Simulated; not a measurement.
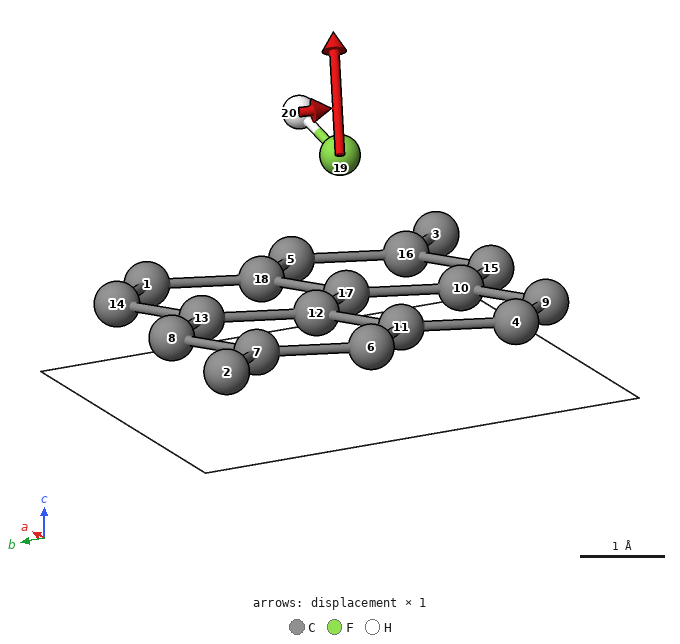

This is a relaxation of a slab of composition HC18F. The starting structure is drawn; red arrows show the displacements, at their true length.

A ball-and-stick model of the cell of the calculation, outlined in the plane, without the vacuum (origin shifted), seen from a free direction.

It is HF on graphene monolayer, set down by a guess. The run was meant to prepare an end point of a later path (dissociation) calculation, from a guessed geometry; whether the relaxed structure still is that end point isn't judged here.

The calculation used DFT PBE, scalar-relativistic, plane waves, PAW. (plane-wave cutoff 420 eV; k-point mesh 2 × 2 × 1; occupations gaussian; smearing width 0.02 eV; no spin polarisation; atoms relaxed in a fixed cell; force threshold 0.03 eV/Å; at most 60 steps)

> Atoms of which element are displaced furthest, and by how much?

Fluorine: up to 1.60 Å, against 0.42 Å for hydrogen.

> What happened in the run?

The largest move relative to the structure's centre is that of F19, 1.60 Å at 31° to the normal (+c side). By element the largest moves are F 1.60 Å, H 0.42 Å, C 0.10 Å. The cell doesn't change. Among the contacts that change: C11–C12 1.424 → 1.411 Å, C12–C17 1.424 → 1.436 Å, C10–C15 1.424 → 1.433 Å. The energy falls by 2.384 eV per cell of the calculation in 20 accepted moves (22 points after the start). The largest force component goes from 6.5 to 0.017 eV/Å. The line search rejected the trial steps at points 9, 17 of the run, counted from 0. The forces were under the threshold at step 18 (counted from 0), but the run went on from there.

Limits of the set-up: the periodic images lie only 7.4 Å apart, so the values are limited by the cell's size.

The PBE relaxation behind this (20 atoms in its input) took 2 min of wall time on one thread of Arm Neoverse V2, with a peak memory of 0.61 GiB. Launch command: `dft run input.yaml --threads 1 --pin off --max-ram 3072MiB --backend cpu --events-out ev --progress --plain --runs-dir out`. The host was shared with other jobs. The program was a development build.
